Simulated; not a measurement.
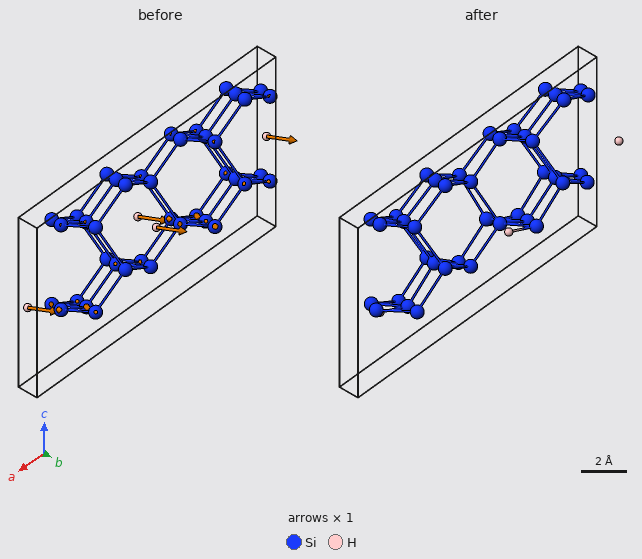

The structure of a defect cell of composition Si16H (cell charge +1) before (left) and after (right) a relaxation, at one scale. The orange arrows give the displacements, at their true length.

The picture is a ball-and-stick view of the conventional cell (2 times the calculation's cell) (origin shifted), seen from a free direction. Lengths and directions refer to the drawn axes.

It is an interstitial H in diamond Si. The run was meant to prepare an end point of a later path (interstitial hop) calculation, from a guessed geometry; whether the relaxed structure still is that end point isn't judged here.

Theory: DFT PBE, scalar-relativistic, plane waves, PAW.

Input file:
```yaml
crystal:
  lattice:
    - [0.0, 5.43, 5.43]
    - [5.43, 0.0, 5.43]
    - [5.43, 5.43, 0.0]
  atoms:
    - { symbol: Si, position: [0.0, 0.0, 0.0] }
    - { symbol: Si, position: [0.125, 0.125, 0.125] }
    - { symbol: Si, position: [0.0, 0.0, 0.5] }
    - { symbol: Si, position: [0.125, 0.125, 0.625] }
    - { symbol: Si, position: [0.0, 0.5, 0.0] }
    - { symbol: Si, position: [0.125, 0.625, 0.125] }
    - { symbol: Si, position: [0.0, 0.5, 0.5] }
    - { symbol: Si, position: [0.125, 0.625, 0.625] }
    - { symbol: Si, position: [0.5, 0.0, 0.0] }
    - { symbol: Si, position: [0.625, 0.125, 0.125] }
    - { symbol: Si, position: [0.5, 0.0, 0.5] }
    - { symbol: Si, position: [0.625, 0.125, 0.625] }
    - { symbol: Si, position: [0.5, 0.5, 0.0] }
    - { symbol: Si, position: [0.625, 0.625, 0.125] }
    - { symbol: Si, position: [0.5, 0.5, 0.5] }
    - { symbol: Si, position: [0.625, 0.625, 0.625] }
    - { symbol: H, position: [0.24338556, 0.24758769, 0.25615797] }
total_charge: 1
basis:
  ecutwfc: 420.0
kpoints:
  mp_grid: { grid: [2, 2, 2] }
hamiltonian:
  xc: pbe
scf:
  occupations: { method: gaussian, width: 0.05 }
  lower_state_search: "off"
relax:
  f_tol: 0.03
  max_steps: 60
  adjacent_minimum: "off"
output:
  write_density: true
  write_potential: true
  elf: true
  volumetric_format: npy
```

Run as
```bash
dft run input.yaml --threads 1 --pin off --max-ram 3072MiB --backend cpu --events-out ev --progress --plain --runs-dir out
```

What changed between the two?

H17 moves most: 1.48 Å roughly along [−2 1 −2]. By element the largest moves are H 1.48 Å, Si 0.34 Å. The cell stays as it was. Among the contacts that change: Si3–H17 2.666 → 1.606 Å, Si4–H17 2.313 → 1.607 Å, Si3–Si4 2.351 → 2.939 Å, Si1–Si4 2.351 → 2.320 Å. New near contacts form: Si3–H17 (2.67 → 1.61 Å), Si4–H17 (2.31 → 1.61 Å). Bond angles that change, for instance: Si2–Si1–Si4 109.5° → 95.4°, Si3–Si8–Si7 109.5° → 96.5°, Si3–Si12–Si11 109.5° → 98.8°. Over 12 geometry steps the energy falls by 1.117 eV per cell of the calculation. The largest force component goes from 0.31 to 0.026 eV/Å. Cost: 78 s on 1 thread of Intel(R) Xeon(R) Platinum 8259CL CPU @ 2.50GHz (Skylake/Cascade Lake), with other jobs on the host, peak memory 0.63 GiB.

Limits of the set-up: the periodic images lie only 7.7 Å apart, so the values are limited by the cell's size; the cell is charged, on a uniform background, and energies carry no finite-size correction.
